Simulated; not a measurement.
Input file:

```
crystal:
  lattice:
    - [5.0624784749, 0.040711118, -0.0357131261]
    - [2.4890776589, 4.4067263803, 0.0809336449]
    - [0.0109916976, 2.8183260113, 4.6161650896]
  atoms:
    - { symbol: Li, position: [0.5, 0.0, 0.5] }
    - { symbol: Au, position: [0.0, 0.0, 0.0] }
    - { symbol: F, position: [0.1041848678, 0.1329424081, 0.2436381496] }
    - { symbol: F, position: [0.8958151322, 0.8670575919, 0.7563618504] }
    - { symbol: F, position: [0.2371711985, 0.1397654692, 0.7563382808] }
    - { symbol: F, position: [0.7628288015, 0.8602345308, 0.2436617192] }
    - { symbol: F, position: [0.3760327399, 0.5200254471, 0.2430872031] }
    - { symbol: F, position: [0.6239672601, 0.4799745529, 0.7569127969] }
kpoints:
  mp_grid: { grid: [6, 6, 6] }
hamiltonian:
  xc: r2scan
  dispersion: rvv10
scf:
  occupations: { method: fermi_dirac, width: 0.03 }
relax:
  f_tol: 0.01
  cell: {}
  max_steps: 120
output:
  write_density: true
  write_potential: true
  elf: true
  volumetric_format: npy
```

Launched as:

```sh
dft run input.yaml --threads 4 --pin off --max-ram 4608MiB --backend cpu --events-out ev --progress --plain --runs-dir out
```

Below, planes, directions and counts refer to the conventional cell (a = 4.87 Å, b = 4.87 Å, c = 13.59 Å, α = 90.00°, β = 90.00°, γ = 120.00°).

The fields are those of the run's last geometry, not of the input's.

Space group R-3 (the run itself found P-1); a cell that goes back to a database of computed crystals (as listed there, or changed since), not necessarily the ambient phase; started from the TiCuF6-2 prototype, which need not be the ambient phase.

Theory: DFT, r2SCAN+rVV10, plane waves, PAW.

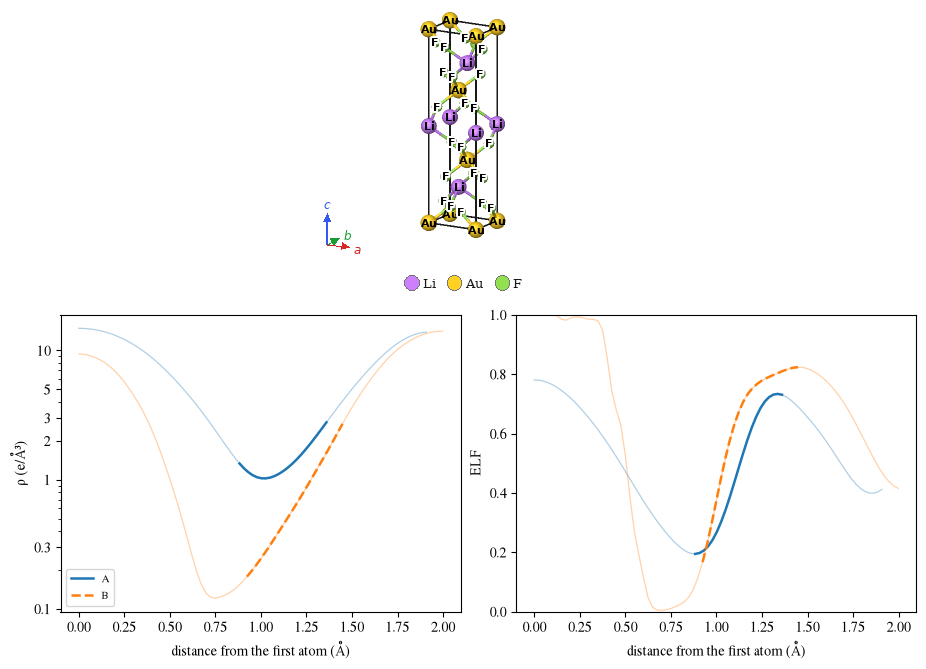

LiAuF6. Valence pseudo-density and electron localisation function along straight lines between neighbouring atoms. Thin, pale parts lie inside the atomic spheres. The structure is drawn too.

The density is the valence pseudo-density of a PAW calculation; it isn't the true density close to the nuclei.

**Which curve belongs to which contact (Au–F and Li–F)? The first atom named is at distance zero.**

Curve A: Au–F (1.91 Å): ρ at the midpoint is about 1.1 e/Å³; the ELF peaks at about 0.75 in the valence shell of F, 0.6 Å from its nucleus, and is about 0.20 at the midpoint (no shared electron pair shows on this line). Curve B: Li–F (2.00 Å): ρ is about 0.24 e/Å³ halfway; the ELF peaks at about 0.80 in the valence shell of F, 0.5 Å from its nucleus, and is about 0.35 at the midpoint; an ionic contact with no shared pair.

The r2SCAN+rVV10 relaxation behind this (8 atoms in its input) needed 4.2 min (wall time) on 4 threads of Intel Xeon at 2.5 GHz (Skylake/Cascade Lake), with a peak memory of 1.2 GiB. The host was shared with other jobs. The program was a development build.
